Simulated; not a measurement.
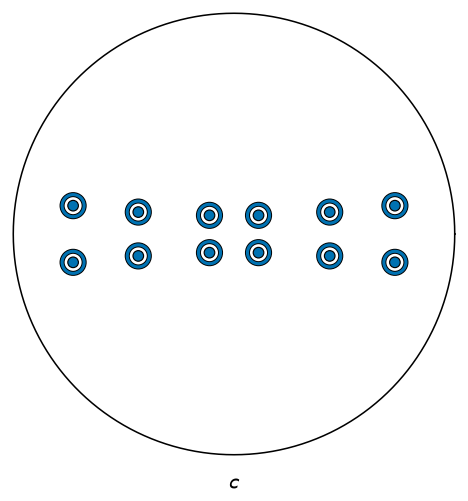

Stereographic projection: filled dots lie in the upper hemisphere, open rings in the lower. The b axis points at the viewer. The poles are all faces of one general form. Computed from the symmetry operations of a computed or model structure of composition Os, which need not be its known form.

Name the crystal class.

6/mmm (D6h), order 24, hexagonal system: one sixfold axis, six twofold axes, seven mirror planes, an inversion centre.

Can such a crystal be piezoelectric, pyroelectric or chiral?

It is centrosymmetric, so neither piezoelectric nor pyroelectric; it is not chiral.

The PBE cell relaxation behind this (2 atoms in its input) took 9.9 s on 4 threads (processor not recorded). The program was a development build.
